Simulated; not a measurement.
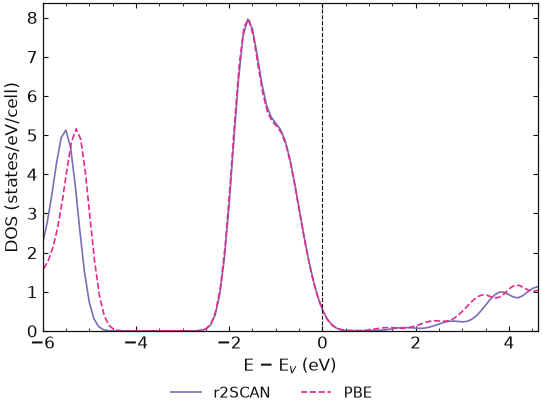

Total densities of states of CuCl (zincblende type before straining), space group R3m, 2 atoms in the primitive cell, relaxed with r2SCAN, then under −2 % shear 111 strain (a = 3.788 Å, c = 9.094 Å (hexagonal axes)), by two methods on the same cell. The DOS curves are built from the levels of the k mesh with Gaussians 0.55 eV wide, which also blur the band edges; ripples of that width can come from the mesh. Each is counted from its own valence-band top.

### How do the methods compare?

r2SCAN gives a gap of 1.00 eV and PBE gives a gap of 0.62 eV.

Settings. r2SCAN: built-in PAW set, no spin polarisation, no spin-orbit coupling, 8×8×8 k mesh, 500 eV cutoff, fixed occupations. PBE: built-in PAW set, no spin polarisation, no spin-orbit coupling, 8×8×8 k mesh, 420 eV cutoff, Fermi-Dirac smearing of 0.02 eV.

Gaps are the smallest over all k points computed. LDA, GGA and most meta-GGA functionals understate gaps. r2SCAN: the PAW data sets were made with another functional.

Wall time of the runs with 2 atoms in the input: PBE single point, 1.2 s; r2SCAN single point, 2.5 s. They ran on 4 threads of Arm Neoverse V2. The times give a sense of scale, and aren't a controlled comparison. The hosts were shared, so the times are rough. The program was a development build.
